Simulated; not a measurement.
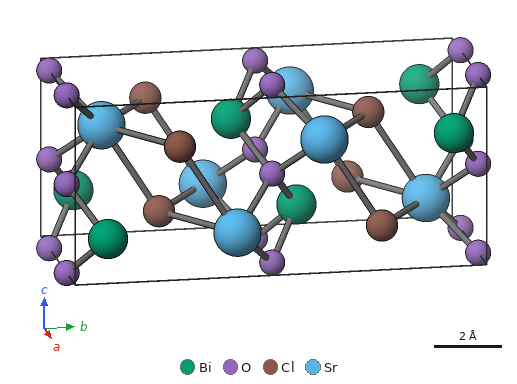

Drawn in the ball-and-stick manner and seen slightly off an axis. One conventional unit cell is framed, with atoms on its boundary repeated.

SrBiClO2, space group Cmcm (No. 63), a = 5.66 Å, b = 12.58 Å, c = 5.54 Å, α = 90.00°, β = 90.00°, γ = 90.00°.

Theory: DFT, PAW plane waves, r2SCAN. Numerical settings: a basis cut at 500 eV, k-points about 0.24 Å⁻¹ apart, Fermi-Dirac smearing of 0.1 eV, no spin polarisation.

Q: Predict the gap.

A: An insulator at this level, with a gap of 3.93 eV on the k-mesh (the true edges may lie between mesh points, so the gap can be somewhat smaller).

Q: What pressure does the calculation give for this cell?

A: The computed pressure is 2.1 GPa (compressed: it would expand). The stress isn't hydrostatic: its largest component is 3.5 GPa in size.

The picture shows a generated cell, made by putting these elements into a known structure type (the compound may or may not exist in this form); the geometry isn't optimised. It went into a calculation with the program.

At this level of theory the cell isn't at rest (forces up to 1.2 eV/Å), so its distances can differ from those at equilibrium, the more so the softer the solid.

Run time: the run behind this (10 atoms in its input) took 1.7 min on one thread (processor not recorded). The program was a development build.
